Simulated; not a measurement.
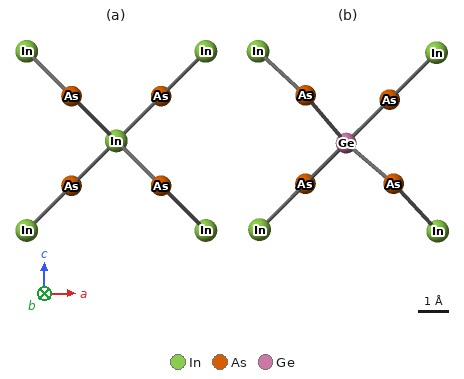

Left: perfect InAs. Right: the same region with one point defect, after relaxing the atoms in a supercell of 64 sites. Style: ball-and-stick. Shown: the atoms within 4.6 Å of one point, in a slice 3.4 Å thick across the line of sight, along the b axis.

These are results of DFT, PBEsol, PAW, plane waves, not measurements. Set-up: plane-wave cutoff 420 eV; k-point mesh 1 × 1 × 1; mesh shifted by (0.25, 0.25, 0.25); no spin polarisation. Fermi-Dirac smearing of 0.01 eV. A uniform background neutralises the charged cell. The axes drawn are those of the host's conventional cell.

Which defect is it?

An indium atom is replaced by germanium.

The charge state of the cell is −1.

How does the lattice respond?

In the host the In atom has 4 As at 2.64 Å; the Ge atom ends with 4 As at 2.53 to 2.56 Å. Of the host's atoms, an arsenic atom moves furthest from its site, by 0.20 Å. The Ge atom itself moves 0.12 Å from where it was put.

Limits of the set-up: the cell is charged, on a uniform background, and energies carry no finite-size correction.

The PBEsol relaxation behind this (64 atoms in its input) took 8.2 s (wall time) on one NVIDIA GB300 GPU, with 8 threads of Arm Neoverse V2. Launch command: `dft run in.yaml --threads 8 --pin off --max-ram 118750MiB --runs-dir r --events-out ev --progress --plain --backend cuda --devices 0,`. The machine was shared with other jobs. The program was a development build.
